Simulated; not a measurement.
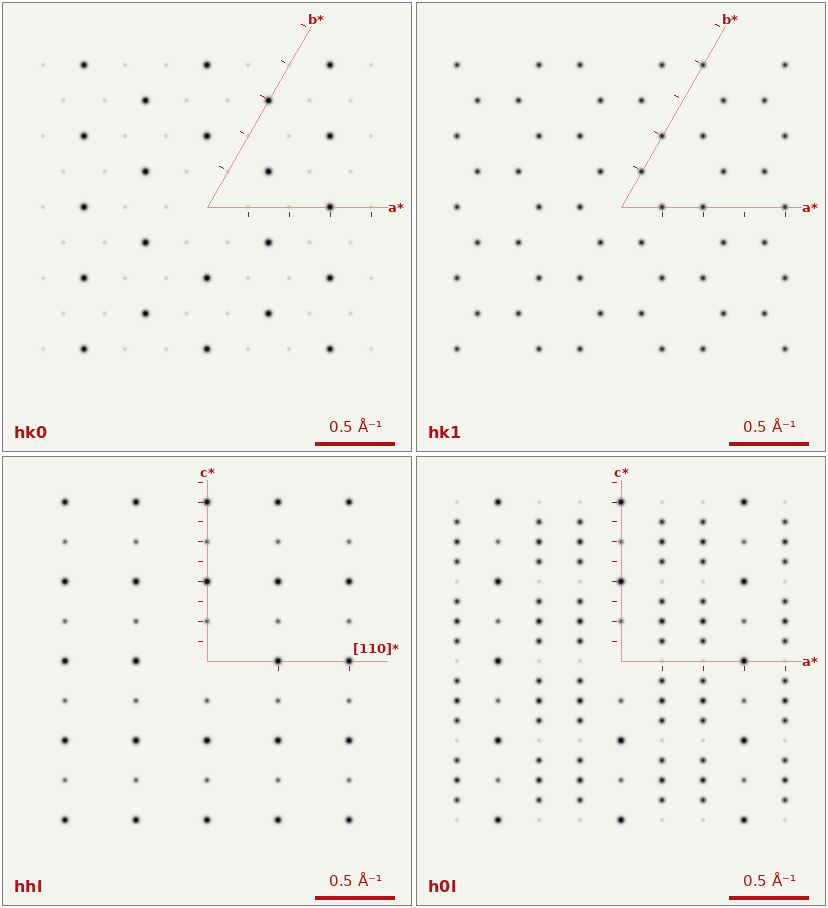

Four undistorted layers of reciprocal space, calculated for a single crystal (neutrons, kinematic |F|², B = 0.5 Å²). Tick marks count the reciprocal lattice steps of the conventional cell along each axis.

**What cell do the layers give?**

a* = 0.263, b* = 0.263, c* = 0.127 Å⁻¹, γ* = 60°; the cell is hexagonal with a = 4.39 Å, c = 7.85 Å (hexagonal axes).

**List the systematic absences.**

Reflections are present only under these conditions. hkl: no condition; hk0: no condition; h0l: no condition; hhl: l = 2n; 00l: l = 2n. The lattice is primitive (P). Further gaps, such as 0 3 1, 3 0 1, 3 0 3, come from atoms on special positions, not from the group's general conditions.

**Which space groups fit?**

The intensities have Laue symmetry 6/mmm (the hk0 layer shows 6mm, hk1 shows 6mm). With these conditions the candidates are P6_3mc (No. 186), P-62c (No. 190), P6_3/mmc (No. 194). Diffraction geometry alone does not choose among them; the structure has P6_3/mmc. The compound is ThSb. Structure: the end point of a relaxation at fixed volume with the program, DFT PBE, scalar-relativistic, plane waves, PAW; the starting structure was generated, so it need not be a known form of this composition.

Cost: the PBE fixed-volume relaxation behind this (4 atoms in its input) took 26 s (wall time) on 2 threads (processor not recorded). The program was a development build.
